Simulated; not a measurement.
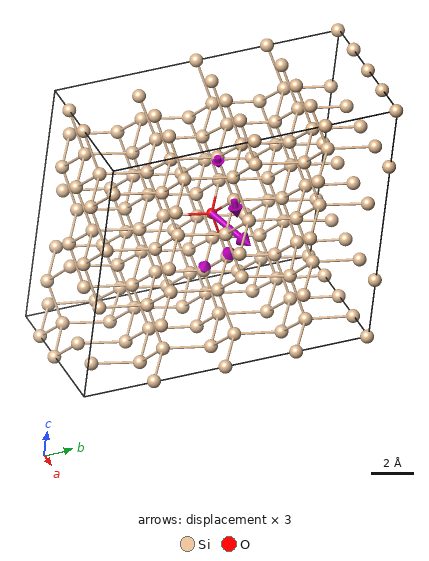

This is a relaxation of a defect cell of composition Si₁₂₇O. The starting structure is drawn; purple arrows show the displacements, magnified 3 times.

The picture is a ball-and-stick view of the cell of the calculation (origin shifted), seen slightly off an axis.

Method: DFT, PBEsol, PAW, plane waves. Settings: plane-wave cutoff 420 eV; k-point mesh 1 × 1 × 1; mesh shifted by (0.25, 0.25, 0.25); no spin polarisation; atoms relaxed in a fixed cell; force threshold 0.03 eV/Å; at most 80 steps.

**What happened in the run?**

Over 16 geometry steps the energy falls by 2.129 eV per cell of the calculation. The largest force component goes from 0.93 to 0.0076 eV/Å. The atom that moves furthest is the O atom (0.95 Å along [1 1 −1]). By element the largest moves are O 0.95 Å, Si 0.33 Å. The cell stays as it was. Among the contacts that change: O–Si 2.338 → 3.023 Å, O–Si 2.367 → 3.023 Å, O–Si 2.350 → 1.703 Å, O–Si 2.321 → 1.701 Å. Among the angles between lasting bonds that change: Si–Si–Si 110.6° → 103.5°, Si–Si–Si 109.1° → 103.1°, Si–Si–Si 106.5° → 112.5°.

The run behind this (128 atoms in its input, 3 SCF iterations) took 44 s of wall time on one NVIDIA GB300 GPU, with 8 threads of Arm Neoverse V2. The command was `dft run in.yaml --threads 8 --pin off --max-ram 118750MiB --runs-dir r --events-out ev --progress --plain --backend cuda --devices 0,`. The host was shared, and the program was a development build.
